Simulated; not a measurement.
**Two runs on Ni**

System: Ni (slab, 5 atoms in the cell).
Method of run 1: DFT, PBE, PAW with the program's default frozen-core files, scalar-relativistic, spin-polarised.

Text and figures count atoms from 1; the logs count them from 0 in places.

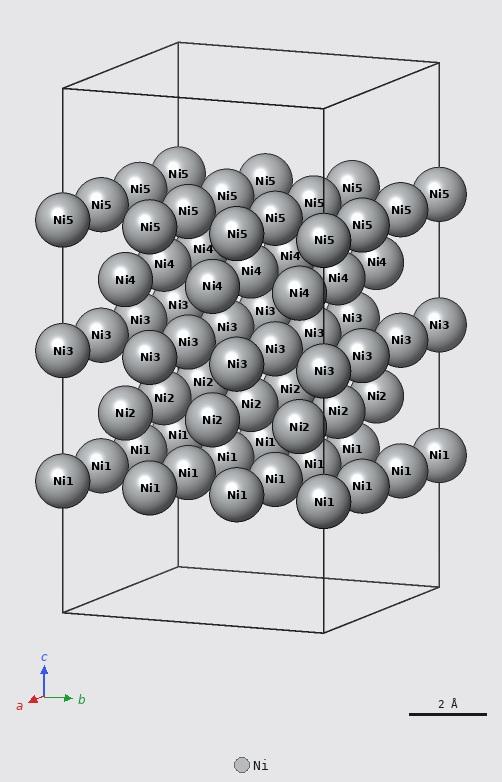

The structure (spheres-only view of the 3 × 3 repeat of the cell, with the vacuum cut short, seen slightly off an axis; atoms are numbered from 1 in the order of the input).

## Input, run 1
```yaml
crystal:
  lattice:
    - [2.4893881601, 0.0, 0.0]
    - [0.0, 2.4893881601, 0.0]
    - [0.0, 0.0, 28.9415]
  atoms:
    - { symbol: Ni, position: [0.0, 0.0, 0.3800778958], spin: 1.0 }
    - { symbol: Ni, position: [0.5, 0.5, 0.438707917], spin: 1.0 }
    - { symbol: Ni, position: [0.0, 0.0, 0.4999999493], spin: 1.0 }
    - { symbol: Ni, position: [0.5, 0.5, 0.5612920484], spin: 1.0 }
    - { symbol: Ni, position: [0.0, 0.0, 0.6199221042], spin: 1.0 }
magnetization:
  spin_polarized: true
kpoints:
  mp_grid: { grid: [16, 16, 1] }
scf:
  occupations: { method: fermi_dirac, width: 0.1 }
hamiltonian:
  xc: pbe
  pseudopotentials: { kind: paw }
output:
  forces: true
  stress: true
  eigenvalues: true
efield:
  axis: 3
  amplitude: 0
  dipole_correction: true
```

Command:
```bash
dft run input.yaml --threads 3 --pin off --max-ram 9216MiB --backend cpu --events-out ev --progress --plain --runs-dir out
```

Hardware: 3 threads of Intel Xeon @ 2.90GHz (Ice Lake), 12 GiB of memory available, shared host.

## Output, shortened to warnings, some set-up lines, iterations and results (run 1)
```
Basis set: ecut = 420 eV, 3481 PW (Γ), exchange–correlation on 36×36×400 points (8 copies of the dense FFT grid, shifted against one another)
Symmetry: 8 space group operations
k-points: 45 of 256
Initial density: superposition of atomic densities (neutral atoms: chi_scale 0, normalization atom)
[...]
SCF iter   1: F=—  HF=-29192.399692 eV  |F-HF|=—  |Δ(HF+E_count)|=         —  Δρ=1.83e-2 (↑1.74e-2 ↓1.83e-2)  dr2=4.99e0  dr2_m=1.40e-1  M=4.383 μB ∫|m|=4.611 μB  β_m=1.00  …
SCF iter   2: F=—  HF=-29192.927796 eV  |F-HF|=—  |Δ(HF+E_count)|=   5.28e-1  Δρ=1.31e-2 (↑9.72e-3 ↓1.31e-2)  dr2=9.32e-1  dr2_m=2.03e-2  M=4.047 μB ∫|m|=4.475 μB  β_m=0.31  …
SCF iter   3: F=—  HF=-29194.606407 eV  |F-HF|=—  |Δ(HF+E_count)|=    1.68e0  Δρ=9.48e-3 (↑4.33e-3 ↓9.48e-3)  dr2=2.18e-1  dr2_m=3.94e-2  M=3.932 μB ∫|m|=4.369 μB  β_m=0.47  …
SCF iter   4: F=—  HF=-29196.393400 eV  |F-HF|=—  |Δ(HF+E_count)|=    1.79e0  Δρ=1.15e-2 (↑3.00e-3 ↓1.15e-2)  dr2=1.55e-1  dr2_m=6.07e-2  M=3.641 μB ∫|m|=4.098 μB  β_m=0.55  …
SCF iter   5: F=—  HF=-29196.970943 eV  |F-HF|=—  |Δ(HF+E_count)|=   5.78e-1  Δρ=4.79e-3 (↑2.26e-3 ↓4.79e-3)  dr2=3.74e-2  dr2_m=1.41e-2  M=3.468 μB ∫|m|=3.899 μB  β_m=0.73  …
[... 5 lines ...]
SCF iter  11: F=—  HF=-29197.004898 eV  |F-HF|=—  |Δ(HF+E_count)|=   5.84e-7  Δρ=1.50e-5 (↑7.98e-6 ↓1.50e-5)  dr2=2.50e-7  dr2_m=1.90e-7  M=3.379 μB ∫|m|=3.825 μB  β_m=0.84  …
SCF iter  12: F=—  HF=-29197.004899 eV  |F-HF|=—  |Δ(HF+E_count)|=   5.95e-7  Δρ=8.89e-6 (↑3.06e-6 ↓8.89e-6)  dr2=1.12e-7  dr2_m=2.65e-8  M=3.380 μB ∫|m|=3.826 μB  β_m=0.74  …
SCF iter  13: F=—  HF=-29197.004899 eV  |F-HF|=—  |Δ(HF+E_count)|=   1.04e-8  Δρ=4.27e-6 (↑3.63e-6 ↓4.27e-6)  dr2=6.50e-8  dr2_m=7.65e-10  M=3.380 μB ∫|m|=3.826 μB  β_m=0.54  …
SCF iter  14: F=-29197.004899 eV  HF=-29197.004899 eV  |F-HF|=3.54e-8  |Δ(HF+E_count)|=   1.60e-8  Δρ=1.85e-6 (↑4.62e-7 ↓1.85e-6)  dr2=3.62e-8  dr2_m=1.12e-9  M=3.380 μB …
SCF 1 converged in 14 iterations: F = -29197.004899 eV  dr2 = 3.62e-8
the search or the solves at the SCF's close seem to have found levels that the self-consistency loop had missed (the run counts 1). By its estimate they hold under 1e-12 electrons; where the run keeps them, the occupations were computed again with them
SCF converged after 14 iterations
Magnetization: 3.3795 μB (46.6898 up, 43.3102 down)
Absolute magnetization: 3.8292 μB (∫|ρ↑−ρ↓|, with the PAW one-centre terms)
Spin contamination: 0.0465 ħ² per cell (⟨S²⟩ above its minimum at these occupations)
Per-site moments (μB) at R_I (Å): [(0.7652127587513042, 1.0085431203894317), (0.6833352627178295, 1.0085431203894317), (0.6758234377136711, 1.02687261604125), (0.6833505959129081, 1.0085434070656876), (0.7652363798482675, 1.0085434070656876)]
Free energy (F): -29197.004899 eV
Harris-Foulkes:  -29197.004899 eV  (|F-HF|=3.54e-8)
Internal energy: -29196.721134 eV  (E = F + TS)
E sigma→0 (E₀):  -29196.863016 eV
Entropy (-TS):   -0.283765 eV (-56.753 meV/atom)
Fermi energy:    2.150077 eV
Dipole field:    D = 0.000139 V/Å  (p = 0.000138 e·Å, saw-weighted, corrected)
Work function:   Φ+ = 4.9014 eV   Φ− = 4.9054 eV
Levels:          The Fermi level and band energies are counted from a zero that moves with the ramp; work functions are not
--- Per-component energies (eV) ---
  E_band       = -2850.431231
  E_kinetic    = 1408.421659
  E_local      = -299238.952250  (includes V_loc(G=0)·N_el)
  E_nonlocal   = 3185.863066
  E_hartree    = 147486.649283
  E_xc         = -420.434037
  E_vxc        = -541.820680  (∫ρ·V_xc dr)
  E_paw        = -8154.756798  (= ΣΔE_a)
  E_vpaw       = -2637.255086  (= ΣTr[D̂ρ^β])
  E_aug_tail   = 0.002711  (compensation charges beyond the density's cutoff)
  E_efield     = 0.000000  (sawtooth field / dipole correction)
  E_vefield    = 0.000000  (∫n·V_field dr)
  E_ewald      = 126536.485231
  E_smearing   = -0.283765  (= −TS)
  E_closure    = 0.000000  (closes the sum)
  Σ components = -29197.004899   (vs F -29197.004899, Δ=0.00e0)
--- Forces (eV/Å), atoms counted from 1 ---
  atom   1  Ni     0.00000000     0.00000000    -0.00004836
  atom   2  Ni     0.00000000     0.00000000    -0.00037335
  atom   3  Ni    -0.00000000     0.00000000    -0.00001315
  atom   4  Ni     0.00000000     0.00000000     0.00035487
  atom   5  Ni     0.00000000     0.00000000     0.00003483
  max |Σ_I F_I| component: 4.52e-5 eV/Å
--- Stress (GPa, compression-positive) ---
       -1.316065       0.000000       0.000000
        0.000000      -1.316065       0.000000
        0.000000       0.000000       0.001490
  P = ⅓ Tr σ = -0.8769 GPa (-8.769 kbar)
```

The input of run 2 differs as follows (lines with − go, lines with + come):
```diff
+  mixing: { algorithm: anderson, beta: 0.005, ndim: 1 }
+  max_iter: 75
```

Predict how the results change.

Both reach the same energy, so the change doesn't alter the result. The SCF takes 39 iterations against 14. On the same kind of shared host run 2 took about 4.3 times as long.

## Output, shortened to warnings, some set-up lines, iterations and results (run 2)
```
Basis set: ecut = 420 eV, 3481 PW (Γ), exchange–correlation on 36×36×400 points (8 copies of the dense FFT grid, shifted against one another)
Symmetry: 8 space group operations
k-points: 45 of 256
Initial density: superposition of atomic densities (neutral atoms: chi_scale 0, normalization atom)
[...]
SCF iter   1: F=—  HF=-29192.399692 eV  |F-HF|=—  |Δ(HF+E_count)|=         —  Δρ=1.83e-2 (↑1.74e-2 ↓1.83e-2)  dr2=4.99e0  dr2_m=1.40e-1  M=4.383 μB ∫|m|=4.611 μB  β_m=0.02  …
SCF iter   2: F=—  HF=-29192.520186 eV  |F-HF|=—  |Δ(HF+E_count)|=   1.20e-1  Δρ=1.82e-2 (↑1.76e-2 ↓1.82e-2)  dr2=5.02e0  dr2_m=1.32e-1  M=4.358 μB ∫|m|=4.588 μB  β_m=0.02  …
SCF iter   3: F=—  HF=-29192.512348 eV  |F-HF|=—  |Δ(HF+E_count)|=   7.84e-3  Δρ=1.78e-2 (↑1.73e-2 ↓1.78e-2)  dr2=4.90e0  dr2_m=1.26e-1  M=4.353 μB ∫|m|=4.585 μB  β_m=0.02  …
SCF iter   4: F=—  HF=-29192.503221 eV  |F-HF|=—  |Δ(HF+E_count)|=   9.13e-3  Δρ=1.74e-2 (↑1.69e-2 ↓1.74e-2)  dr2=4.78e0  dr2_m=1.20e-1  M=4.348 μB ∫|m|=4.583 μB  β_m=0.02  …
SCF iter   5: F=—  HF=-29192.495507 eV  |F-HF|=—  |Δ(HF+E_count)|=   7.71e-3  Δρ=1.71e-2 (↑1.65e-2 ↓1.71e-2)  dr2=4.66e0  dr2_m=1.14e-1  M=4.343 μB ∫|m|=4.582 μB  β_m=0.02  …
[... 30 lines ...]
SCF iter  36: F=—  HF=-29197.004899 eV  |F-HF|=—  |Δ(HF+E_count)|=   3.85e-6  Δρ=6.42e-5 (↑2.98e-5 ↓6.42e-5)  dr2=1.99e-5  dr2_m=1.54e-6  M=3.380 μB ∫|m|=3.827 μB  …
SCF iter  37: F=—  HF=-29197.004899 eV  |F-HF|=—  |Δ(HF+E_count)|=   4.61e-7  Δρ=2.44e-5 (↑6.90e-6 ↓2.44e-5)  dr2=2.16e-6  dr2_m=2.48e-7  M=3.380 μB ∫|m|=3.826 μB  …
SCF iter  38: F=-29197.004899 eV  HF=-29197.004899 eV  |F-HF|=2.84e-8  |Δ(HF+E_count)|=   4.61e-8  Δρ=3.20e-6 (↑2.96e-6 ↓3.20e-6)  dr2=2.86e-8  dr2_m=8.71e-9  M=3.380 μB …
SCF iter  39: F=-29197.004899 eV  HF=-29197.004899 eV  |F-HF|=2.82e-8  |Δ(HF+E_count)|=  2.18e-11  Δρ=3.20e-6 (↑2.96e-6 ↓3.20e-6)  dr2=2.86e-8  dr2_m=8.72e-9  M=3.380 μB …
SCF 1 converged in 39 iterations: F = -29197.004899 eV  dr2 = 2.86e-8
SCF converged after 39 iterations
Magnetization: 3.3796 μB (46.6898 up, 43.3102 down)
Absolute magnetization: 3.8293 μB (∫|ρ↑−ρ↓|, with the PAW one-centre terms)
Spin contamination: 0.0465 ħ² per cell (⟨S²⟩ above its minimum at these occupations)
Per-site moments (μB) at R_I (Å): [(0.7652436523781426, 1.0085431203894317), (0.6833593554041878, 1.0085431203894317), (0.6758318152540959, 1.02687261604125), (0.6833634952004305, 1.0085434070656876), (0.7652562394881001, 1.0085434070656876)]
Free energy (F): -29197.004899 eV
Harris-Foulkes:  -29197.004899 eV  (|F-HF|=2.82e-8)
Internal energy: -29196.721139 eV  (E = F + TS)
E sigma→0 (E₀):  -29196.863019 eV
Entropy (-TS):   -0.283760 eV (-56.752 meV/atom)
Fermi energy:    2.150094 eV
Dipole field:    D = 0.000009 V/Å  (p = 0.000009 e·Å, saw-weighted, corrected)
Work function:   Φ+ = 4.9034 eV   Φ− = 4.9037 eV
Levels:          The Fermi level and band energies are counted from a zero that moves with the ramp; work functions are not
--- Per-component energies (eV) ---
  E_band       = -2850.431353
  E_kinetic    = 1408.421098
  E_local      = -299238.920540  (includes V_loc(G=0)·N_el)
  E_nonlocal   = 3185.864050
  E_hartree    = 147486.617006
  E_xc         = -420.433792
  E_vxc        = -541.820356  (∫ρ·V_xc dr)
  E_paw        = -8154.756902  (= ΣΔE_a)
  E_vpaw       = -2637.253774  (= ΣTr[D̂ρ^β])
  E_aug_tail   = 0.002711  (compensation charges beyond the density's cutoff)
  E_efield     = 0.000000  (sawtooth field / dipole correction)
  E_vefield    = 0.000000  (∫n·V_field dr)
  E_ewald      = 126536.485231
  E_smearing   = -0.283760  (= −TS)
  E_closure    = 0.000000  (closes the sum)
  Σ components = -29197.004899   (vs F -29197.004899, Δ=0.00e0)
--- Forces (eV/Å), atoms counted from 1 ---
  atom   1  Ni     0.00000000     0.00000000    -0.00007962
  atom   2  Ni     0.00000000     0.00000000    -0.00040470
  atom   3  Ni     0.00000000     0.00000000     0.00000943
  atom   4  Ni    -0.00000000     0.00000000     0.00039758
  atom   5  Ni    -0.00000000     0.00000000     0.00007719
  max |Σ_I F_I| component: 1.32e-7 eV/Å
--- Stress (GPa, compression-positive) ---
       -1.316016       0.000000      -0.000000
        0.000000      -1.316016       0.000000
        0.000000       0.000000       0.001684
  P = ⅓ Tr σ = -0.8768 GPa (-8.768 kbar)
```

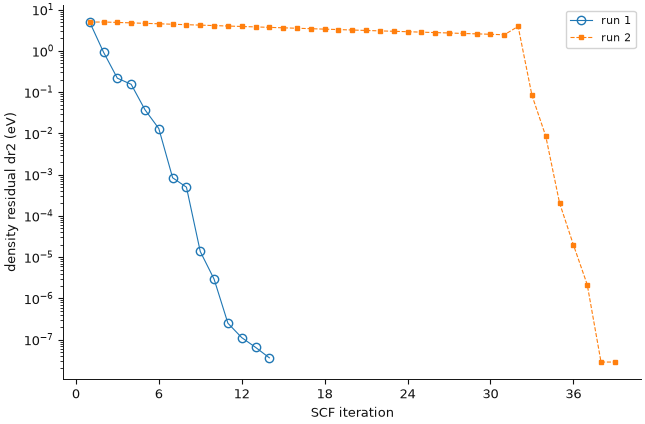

Convergence of the two runs: density residual dr2 against the SCF iteration. Run 1 takes 14 iterations in all, and run 2 takes 39.

## The two runs side by side

| quantity | run 1 | run 2 |
| --- | --- | --- |
| outcome | converged | converged |
| free energy per atom (eV) | −5839.4010 | −5839.4010 |
| energy per atom, smearing taken to zero (eV) | −5839.3726 | −5839.3726 |
| net moment of the cell (μB) | 3.38 | 3.38 |
| absolute moment of the cell (μB) | 3.83 | 3.83 |
| largest force (eV/Å) | 0.000 | 0.000 |
| SCF iterations | 14 | 39 |
| irreducible k-points | 45 | 45 |
| plane waves at Γ | 3481 | 3481 |
| wall time (shared host) | 53 s | 3.8 min |

For run 2: A setting was made wrong on purpose: mixing far too weak (`scf.mixing`). It hardly changed the energy here: the run converged to that of the sound run within 1 meV per atom. Warnings: no lower state was ruled out.
